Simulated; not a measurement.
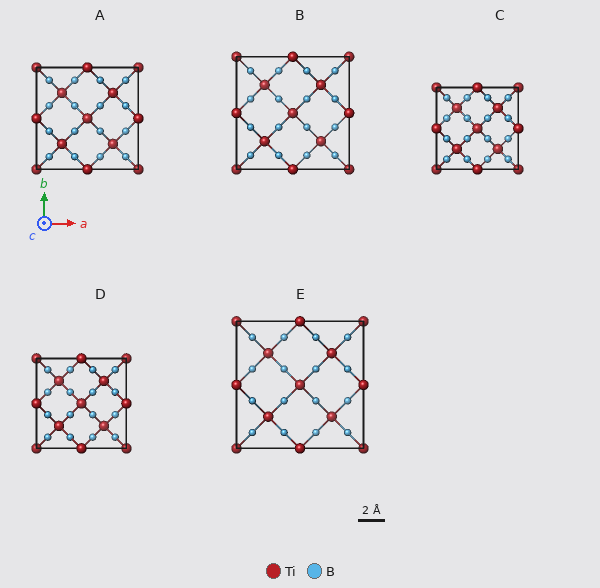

5 geometries from one relaxation of crystalline TiB2 (a generated structure, set up in Fd-3m) (coarse preliminary run), in shuffled order. A ball-and-stick model of the conventional cell (4 times the calculation's cell), seen along the c axis. Lengths and directions refer to the drawn axes.

Computed with DFT PBE, scalar-relativistic, plane waves, PAW. Set-up: plane-wave cutoff 420 eV; k-point mesh 4 × 4 × 4; occupations gaussian; smearing width 0.1 eV; no spin polarisation; cell and atoms relaxed; force threshold 0.04 eV/Å; at most 70 steps.

### Put them in the order of the run, from the start to the converged end.

C, D, A, B, E. They are steps 0, 2, 5, 10, 17, at +6402 meV per atom, +3609 meV per atom, +1579 meV per atom, +439 meV per atom relative to the last. After 14 accepted moves (17 points after the start) the energy has fallen by 6402 meV per atom. All forces vanish by symmetry, so only the cell relaxes. The pressure goes from 163.79 to 0.35 GPa. At 3 points the geometry stayed and the basis and grid were re-selected for the new cell (energy shift of 564 meV per atom at most each time). The atoms keep their places relative to the cell (all moves are under 0.005 Å). The volume changes by +273.4 %, with a = b = c 6.520 → 10.115 Å (+55.1 %). Among the contacts that change: Ti–Ti 2.823 → 4.380 Å, B–B 2.305 → 3.576 Å, B–Ti 1.412 → 2.190 Å. Near contacts open: Ti–Ti (2.82 → 4.38 Å). The space group stays Fd-3m (No. 227).

Timing: the PBE cell relaxation behind this (6 atoms in its input) took 55 s of wall time on one thread of Intel Xeon at 2.7 GHz, with a peak memory of 0.49 GiB. Launch command: `dft run input.yaml --threads 1 --pin off --max-ram 2560MiB --backend cpu --events-out ev --progress --plain --runs-dir out`. The host was shared, and the program was a development build.
